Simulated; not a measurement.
## Single-point calculation, with input and output: CuI$_{2}$ (part 2 of 2)

CuI$_{2}$ (6 atoms in the cell); DFT PBEsol+U, scalar-relativistic, plane waves, PAW, Ueff = 1 eV on Cu atom 1 d; Ueff = 1 eV on Cu atom 4 d, spin-polarised; cutoff 420 eV, 5×5×5 k-mesh, Gaussian smearing of 0.05 eV, collinear spins. The structure was built on a prototype by a generator; it need not be a known phase. It belongs to a series of runs on one base structure; here: antiferromagnetic start, free.

Geometry of the input (Å; fractional positions):
```
0.0000  3.5113  3.5113
7.0225  3.5113  3.5113
7.0225  7.0225  0.0000
Cu 0.0000  0.0000  0.0000
I  0.2500  0.2500  -0.0000
I  0.7500  0.7500  -0.0000
Cu 0.0000  -0.0000  0.5000
I  0.2500  0.2500  0.5000
I  0.7500  0.7500  0.5000
```

```
SCF converged after 20 iterations
Magnetization: 0.0000 μB (53.0000 up, 53.0000 down)
Absolute magnetization: 0.0000 μB (∫|ρ↑−ρ↓|, with the PAW one-centre terms)
Spin contamination: 0.0000 ħ² per cell (⟨S²⟩ above its minimum at these occupations)
Per-site moments (μB) at R_I (Å): [(7.580461046601965e-9, 1.2543448834647446), (-2.5498023278683102e-17, 1.2543448834647446), (2.0049227380655345e-17, 1.2543448834647446), (-7.580461046601965e-9, 1.2543448834647446), (2.549798111791736e-17, 1.2543448834647446), (-2.0049113898785835e-17, 1.2543448834647446)]
Free energy (F): -42904.312022 eV
Harris-Foulkes:  -42904.312022 eV  (|F-HF|=2.47e-9)
Internal energy: -42904.302816 eV  (E = F + TS)
E sigma→0 (E₀):  -42904.307419 eV
Entropy (-TS):   -0.009206 eV (-1.534 meV/atom)
Fermi energy:    8.366852 eV
--- Per-component energies (eV) ---
  E_band       = -2382.453322
  E_kinetic    = 1357.919630
  E_local      = -18311.989989  (includes V_loc(G=0)·N_el)
  E_nonlocal   = 460.821082
  E_hartree    = 8736.517665
  E_xc         = -680.311719
  E_vxc        = -735.780861  (∫ρ·V_xc dr)
  E_hubbard    = 0.126386  (on-site DFT+U / exact-exchange correction)
  E_vhub       = -9.618818  (the Hubbard potential's part of the band-sum identity)
  E_paw        = -22225.609205  (= ΣΔE_a)
  E_vpaw       = -2616.837962  (= ΣTr[D̂ρ^β])
  E_aug_tail   = 0.000495  (compensation charges beyond the density's cutoff)
  E_ewald      = -12243.838134
  E_core_change = 2.060973  (= ΣΔE_core)
  E_smearing   = -0.009206  (= −TS)
  E_closure    = 0.000000  (closes the sum)
  Σ components = -42904.312022   (vs F -42904.312022, Δ=0.00e0)
--- Specified on-site occupations, and those of the state reported ---
  electrons in the specified blocks: 17.5000 specified, 19.7432 found
  site 0 (l=d) ↓: largest change of an orbital's occupation 0.9620; electrons 3.9000 specified, 4.9358 found; spectral distance 0.9628
  site 3 (l=d) ↑: largest change of an orbital's occupation 0.9620; electrons 3.9000 specified, 4.9358 found; spectral distance 0.9628
  site 0 (l=d) ↑: largest change of an orbital's occupation 0.0246; electrons 4.8500 specified, 4.9358 found; spectral distance 0.0407
  site 3 (l=d) ↓: largest change of an orbital's occupation 0.0246; electrons 4.8500 specified, 4.9358 found; spectral distance 0.0407
--- Forces (eV/Å), atoms counted from 1 ---
  atom   1  Cu     0.00000000    -0.00000000    -0.00000000
  atom   2  I      0.00000000     0.00000000     0.00000000
  atom   3  I     -0.00000000    -0.00000000    -0.00000000
  atom   4  Cu     0.00000000     0.00000000     0.00000000
  atom   5  I     -0.00000000     0.00000000     0.00000000
  atom   6  I      0.00000000     0.00000000    -0.00000000
  max |Σ_I F_I| component: 3.47e-18 eV/Å
--- Stress (GPa, compression-positive) ---
       -0.582800      -0.000000       0.000000
       -0.000000      -0.434148      -0.000000
        0.000000       0.000000      -0.434148
  P = ⅓ Tr σ = -0.4837 GPa (-4.837 kbar)
--- Band table (eV; the first three rows and the last of 36) ---
  k-point 0 ↑: bands = ["-102.5247", "-102.5247", "-60.0969", "-60.0969", "-60.0969", "-60.0969", "-60.0947", "-60.0947", "-36.6781", "-36.6741", "-36.6740", "-36.6734", "-36.6715", "-36.6715", "-36.6696", "-36.6696", "-36.6695", "-36.6695", "-36.6691", "-36.6688", "-36.6686", "-36.6676", "-36.6676", "-36.6647", "-36.6645", "-36.6643", "-36.6605", "-36.6604", "-5.5136", "-4.6366", "-3.8731", "-3.0839", "2.5678", "3.9564", "3.9564", "4.3773", "4.3819", "4.3819", "6.0398", "6.0398", "6.3248", "6.3264", "6.3398", "6.3863", "6.5116", "7.2431", "7.2457", "7.2457", "7.4062", "7.4093", "7.4093", "8.7131", "8.7131", "8.8836", "9.5074", "9.5429", "11.6716", "11.6716", "11.6749", "13.5982", "14.3577", "14.3607", "14.9980", "15.4812", "15.5415"]
  k-point 1 ↑: bands = ["-102.5247", "-102.5247", "-60.0969", "-60.0969", "-60.0969", "-60.0969", "-60.0947", "-60.0947", "-36.6776", "-36.6738", "-36.6729", "-36.6727", "-36.6714", "-36.6714", "-36.6698", "-36.6698", "-36.6693", "-36.6693", "-36.6686", "-36.6684", "-36.6682", "-36.6678", "-36.6678", "-36.6651", "-36.6649", "-36.6648", "-36.6619", "-36.6617", "-5.3760", "-4.5131", "-4.0500", "-3.2645", "2.7262", "4.0010", "4.1554", "4.2842", "4.5532", "4.6567", "5.9339", "6.0560", "6.1356", "6.1704", "6.3894", "6.4071", "6.4166", "6.5758", "6.8020", "7.0463", "7.2454", "7.2728", "7.8008", "7.9217", "8.3276", "8.8418", "10.0638", "10.2562", "11.9268", "12.0663", "12.3952", "14.0981", "14.5857", "14.7594", "15.1534", "15.2181", "15.9230"]
  k-point 2 ↑: bands = ["-102.5247", "-102.5247", "-60.0969", "-60.0969", "-60.0969", "-60.0969", "-60.0947", "-60.0947", "-36.6764", "-36.6750", "-36.6709", "-36.6709", "-36.6703", "-36.6703", "-36.6695", "-36.6693", "-36.6688", "-36.6688", "-36.6683", "-36.6683", "-36.6674", "-36.6673", "-36.6672", "-36.6661", "-36.6660", "-36.6659", "-36.6653", "-36.6651", "-4.9982", "-4.4927", "-4.1696", "-3.6972", "3.2141", "3.8838", "4.2914", "4.7243", "4.9792", "5.0140", "5.4262", "5.5365", "5.5693", "6.1372", "6.3476", "6.3727", "6.3849", "6.4769", "6.5941", "6.6348", "6.7461", "6.9518", "7.3902", "7.7203", "8.2335", "8.6136", "10.7219", "10.8875", "12.6616", "13.4209", "13.7910", "13.7956", "14.1578", "14.7376", "15.5180", "15.6290", "16.6202"]
  k-point 17 ↓: bands = ["-102.5247", "-102.5247", "-60.0969", "-60.0969", "-60.0969", "-60.0969", "-60.0947", "-60.0947", "-36.6772", "-36.6766", "-36.6717", "-36.6716", "-36.6709", "-36.6700", "-36.6697", "-36.6696", "-36.6695", "-36.6694", "-36.6677", "-36.6675", "-36.6669", "-36.6667", "-36.6667", "-36.6665", "-36.6663", "-36.6655", "-36.6639", "-36.6630", "-4.7405", "-4.5756", "-3.9598", "-3.8089", "2.6463", "2.8896", "3.7954", "3.9937", "3.9989", "4.2334", "5.9808", "6.0450", "6.0945", "6.0954", "6.3525", "6.3683", "6.3818", "6.4086", "6.4144", "6.5378", "8.1092", "8.4907", "8.5998", "8.6028", "8.6604", "8.9247", "9.6127", "9.8079", "13.1673", "14.0500", "14.3307", "15.3112", "15.6103", "15.6127", "15.7340", "15.9978", "16.1127"]
Occupation matrices written to [file]
--- Löwdin populations: 6 sites ---
  site symbol       q [e]    m [muB]
     0     Cu     18.4895     0.0000
     1      I     17.1590     0.0000
     2      I     17.1590     0.0000
     3     Cu     18.4895    -0.0000
     4      I     17.1590     0.0000
     5      I     17.1590     0.0000
  spilling = 0.003631 (of n_electrons = 106.000000)
--- Occupation matrices: 2 shells (run DFT+U table (all-electron-ortho-atomic); ε = 3.72e-4) ---
  Cu0 d_3D: site group Oh (m-3m); on the run's cell D4h (4/mmm)
  Cu0 d_3D up     Tr n = 4.9358  λ = 0.982 0.982 0.982 0.995 0.995  [3× xz 0.33 (T2g 1.00) T2g(1.00)/Eg(0.67) | 2× z2 0.50 (Eg 1.00) Eg(1.00)/A1g(0.50)]
  Cu0 d_3D dn     Tr n = 4.9358  λ = 0.982 0.982 0.982 0.995 0.995  [3× xz 0.33 (T2g 1.00) T2g(1.00)/Eg(0.67) | 2× z2 0.50 (Eg 1.00) Eg(1.00)/A1g(0.50)]
  specified occupation → Cu0 d_3D up: matrix, ‖Δ‖_F = 0.0407, Tr Δ = -0.0858, displaced = 0.0429, d_λ = 0.0407; orbital distance = 0.0000
  specified occupation → Cu0 d_3D dn: matrix, ‖Δ‖_F = 0.9628, Tr Δ = -1.0358, displaced = 0.5179, d_λ = 0.9628; orbital distance = 0.8165
  Cu3 d_3D: site group Oh (m-3m); on the run's cell D4h (4/mmm)
  Cu3 d_3D up     Tr n = 4.9358  λ = 0.982 0.982 0.982 0.995 0.995  [3× xz 0.33 (T2g 1.00) T2g(1.00)/Eg(0.67) | 2× z2 0.50 (Eg 1.00) Eg(1.00)/A1g(0.50)]
  Cu3 d_3D dn     Tr n = 4.9358  λ = 0.982 0.982 0.982 0.995 0.995  [3× xz 0.33 (T2g 1.00) T2g(1.00)/Eg(0.67) | 2× z2 0.50 (Eg 1.00) Eg(1.00)/A1g(0.50)]
  specified occupation → Cu3 d_3D up: matrix, ‖Δ‖_F = 0.9628, Tr Δ = -1.0358, displaced = 0.5179, d_λ = 0.9628; orbital distance = 0.8165
  specified occupation → Cu3 d_3D dn: matrix, ‖Δ‖_F = 0.0407, Tr Δ = -0.0858, displaced = 0.0429, d_λ = 0.0407; orbital distance = 0.0000
  Tr n, λ and their labels are of the run-group-symmetrised matrices; stabiliser: 64 of 64 elements of G0×{1,Θ} (closed), max defect 1.7e-7 at τ = 7.9e-5
```

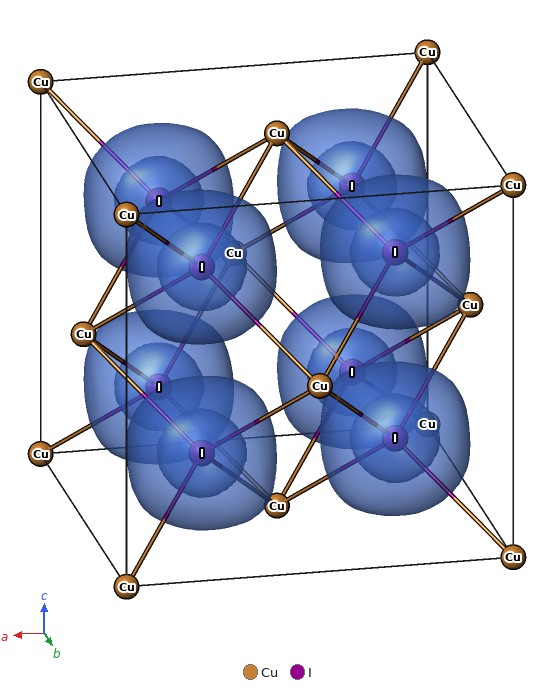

*Isosurface of the electron localisation function at 0.6 (blue), seen at an oblique angle. Only the valence region is drawn (cores and ρ < 0.01 e/Å³ removed). Sticks mark near contacts. The outline is the cell set on symmetry axes.*

Values along some short contacts: Cu–I (3.04 Å): the ELF peaks at about 0.70 in the valence shell of I, 1.2 Å from its nucleus, and drops to about 0.10 between the two atoms; a polar contact without a shared pair, in a metal. The plotted fields are those of the smooth pseudo-waves, so they aren't physical inside the PAW spheres.

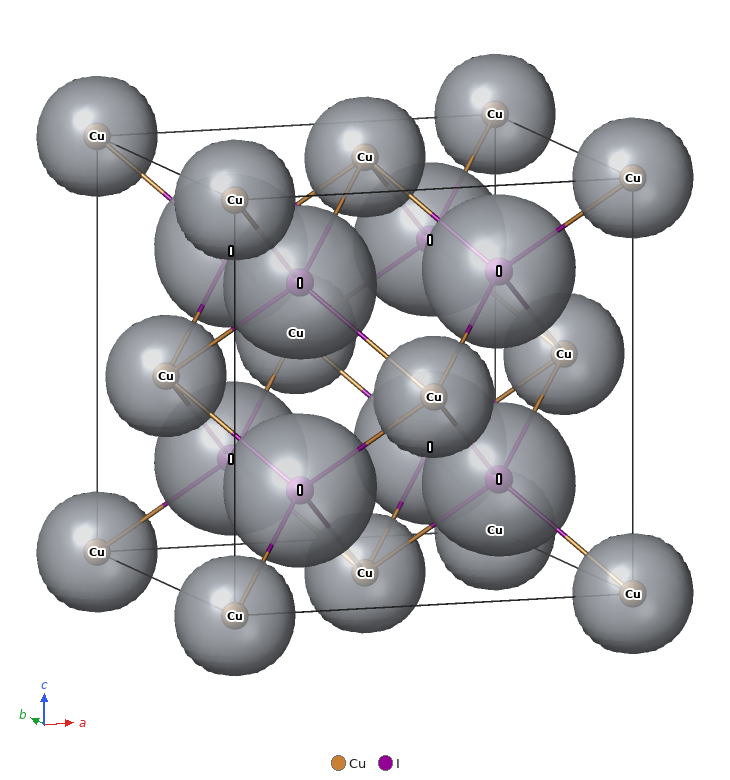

*Isosurface of the valence electron density at 0.3 e/Å³ (grey), seen slightly off an axis. Sticks mark near contacts. The outline is the cell set on symmetry axes.*

At this value the density breaks into separate islands; it holds about 85 % of the electrons treated as valence (semicore included). It is pinched off along the Cu–I (3.04 Å) contacts. On the grid the lowest density along these lines, outside the cores, is 0.17 e/Å³ (Cu–I, 3.04 Å).

**Summary**

| quantity | value |
| --- | --- |
| outcome | converged |
| space group (tolerance 0.01 Å) | Fm-3m (225) |
| electrons treated | 106 |
| free energy | −42904.3120 eV |
| Fermi energy | 8.367 eV |
| gap on the k-point mesh | none (metallic) |
| net moment of the cell | 0.00 μB |
| integrated absolute moment | 0.00 μB |
| pressure | −0.48 GPa |
| largest force (length of the vector) | under 0.001 eV/Å |
| wall time | 11 s (CPU time 42 s) |
| peak memory | 0.78 GiB |

**Remarks**

Warnings of the run: starting moments were lost or changed; the typed occupations were not kept.

Hardware used: 4 threads of Arm Neoverse V2. The host was shared with other jobs. The program was a development build.
